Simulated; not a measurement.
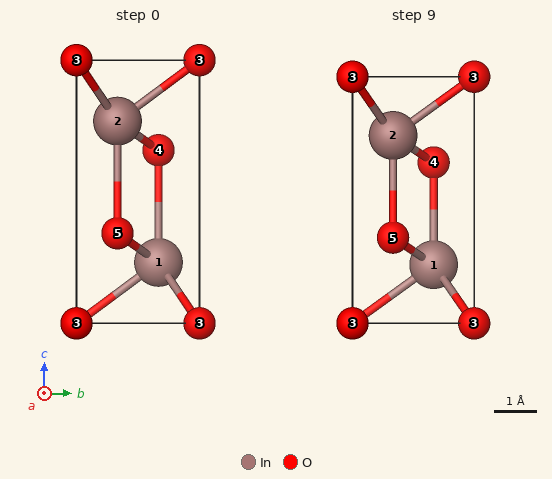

The structure of crystalline In₂O₃ (built on the A-type La2O3 type) before (left) and after (right) a relaxation, at one scale.

A ball-and-stick model of the cell of the calculation, seen along the a axis.

Theory: DFT, LDA, plane waves, PAW.

Input file:
```yaml
crystal:
  lattice:
    - [3.4342583715, 0.0, 0.0]
    - [-1.7171291858, 2.9741549929, 0.0]
    - [0.0, 0.0, 6.3643163801]
  atoms:
    - { symbol: In, position: [0.3333333333, 0.6666666667, 0.2315472149] }
    - { symbol: In, position: [0.6666666667, 0.3333333333, 0.7684527851] }
    - { symbol: O, position: [0.0, 0.0, 0.0] }
    - { symbol: O, position: [0.3333333333, 0.6666666667, 0.6577845554] }
    - { symbol: O, position: [0.6666666667, 0.3333333333, 0.3422154446] }
kpoints:
  mp_grid: { grid: [12, 12, 4] }
hamiltonian:
  xc: lda
scf:
  occupations: { method: fermi_dirac, width: 0.02 }
relax:
  f_tol: 0.005
  cell: {}
```

Launched with:
```bash
dft run input.yaml --threads 2 --pin off --max-ram 20275MiB --backend cpu --events-out ev --progress --plain --runs-dir out
```

Q: Describe what moved and what it gained.

A: The largest moves relative to the cell, 0.038 Å, are those of In1 and In2. In1 goes along +c. By element the largest moves are In 0.038 Å, O 0.033 Å. The drawn cell changes as follows: a = b 3.434 → 3.398 Å (−1.1 %), c 6.364 → 5.963 Å (−6.3 %); the volume changes by −8.3 %. Some distances before and after: In1–O4 2.713 → 2.471 Å, In1–O3 2.470 → 2.421 Å, In1–O5 2.104 → 2.068 Å. The space group stays P-3m1 (No. 164). The energy falls by 36.9 meV per atom in 7 accepted moves (9 points after the start). The largest force component goes from 0.26 to 0.0015 eV/Å. The pressure goes from −10.83 to −0.02 GPa. The SCF was repeated twice at an unchanged geometry on a basis and grid sized afresh for the cell, which shifted the energy by 3.4 meV per atom at most.

The LDA relaxation behind this (5 atoms in its input) took 17 s of wall time on 2 threads of AMD EPYC 7R13 (Zen 3), with a peak memory of 0.61 GiB. The host was shared, and the program was a development build.
